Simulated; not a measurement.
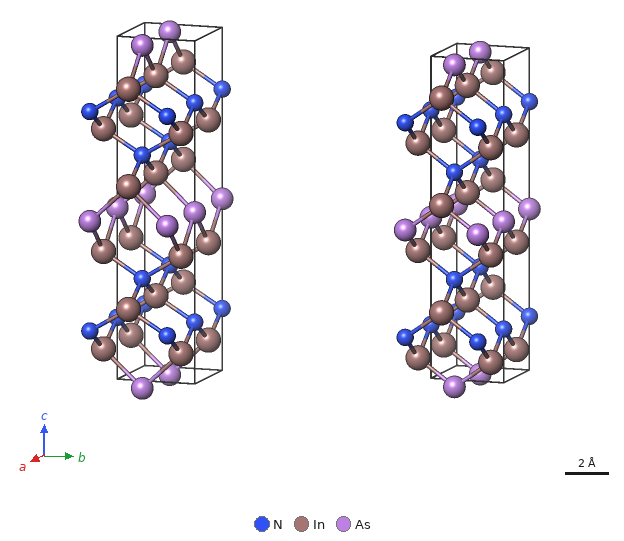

Two geometries of solid In3AsN2 (a generated structure, set up in I-4m2), drawn at one scale. One is the start of a relaxation, the other its converged end. The picture is a ball-and-stick view of the conventional cell (2 times the calculation's cell), repeated 2 × 1 × 1 with one cell outlined, seen slightly off an axis. Lengths and directions refer to the drawn axes.

These are results of DFT, PBE, plane waves, PAW, not measurements. Settings: plane-wave cutoff 420 eV; k-point mesh 10 × 10 × 10; occupations fermi dirac; smearing width 0.02 eV; no spin polarisation; cell and atoms relaxed; force threshold 0.005 eV/Å.

Question: Which geometry has the lower energy?

Answer: The left one is the relaxed one. After 9 accepted moves (11 points after the start) the energy has fallen by 687 meV per atom. Largest force component: 7.6 eV/Å at the start, 0.00027 eV/Å at the end. Pressure: 34.02 GPa at the start and 0.00 GPa at the end. The SCF was repeated twice at an unchanged geometry on a basis and grid sized afresh for the cell, which shifted the energy by 9.7 meV per atom at most. The largest moves relative to the cell, 0.40 Å, are those of In atoms. Largest moves by element: In 0.40 Å, N 0.22 Å. As stays in place. The drawn cell changes as follows: a = b 3.597 → 3.832 Å (+6.5 %), c 15.259 → 16.249 Å (+6.5 %); the volume changes by +20.9 %. Near-neighbour distances that change, for instance: As–In 2.202 → 2.597 Å, In–N 2.202 → 2.246 Å. Among the angles between lasting bonds that change: As–In–As 109.5° → 95.1°, In–As–In 109.5° → 95.1°, N–In–N 109.5° → 118.7°. The space group stays I-4m2 (No. 119).

Time and hardware: the PBE relaxation behind this (6 atoms in its input) took 3.4 min of wall time on 2 threads of AMD EPYC 7R13 (Zen 3), with a peak memory of 0.83 GiB. The command was `dft run input.yaml --threads 2 --pin off --max-ram 29491MiB --backend cpu --events-out ev --progress --plain --runs-dir out`. The host was shared with other jobs. The program was a development build.
